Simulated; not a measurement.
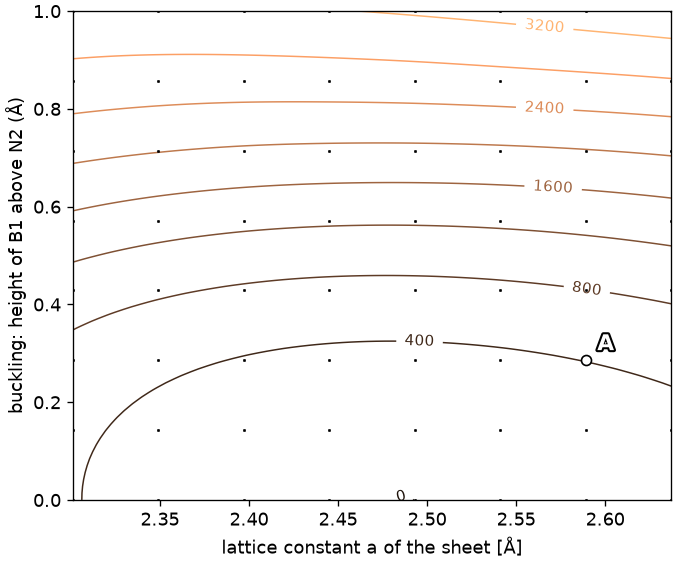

A two-dimensional sheet of BN of the honeycomb type (2 atoms in the cell). The lattice constant and the buckling of a sheet are varied, nothing relaxed. First axis: lattice constant a of the sheet (both vectors scaled alike). Second axis: buckling: height of B1 above N2. The scan uses an 8 × 8 grid. Points are written as (first, second). Energies are in meV/atom, from the lowest grid point. Theory: DFT LDA, scalar-relativistic, plane waves, PAW. Settings: cutoff 420 eV, k-mesh 12×12×1, gaussian smearing 0.02 eV, no spin polarisation.

In the figure: contour lines labelled in meV/atom, dots at the grid points, the point A. Between grid points the surface is interpolated.

Q: Which way does the force act at A, and how strong is it?

A: A, at (2.589 Å, 0.286 Å), is not a stationary point. The computed force is 1700 meV/atom for each Å towards smaller values of the first coordinate and 2200 meV/atom for each Å towards smaller values of the second coordinate.

Timing: the run behind this (2 atoms in its input) needed 2.2 min of wall time on one thread of Intel Xeon 6975P-C (Granite Rapids). The host was shared, so the time is rough. The program was a development build.
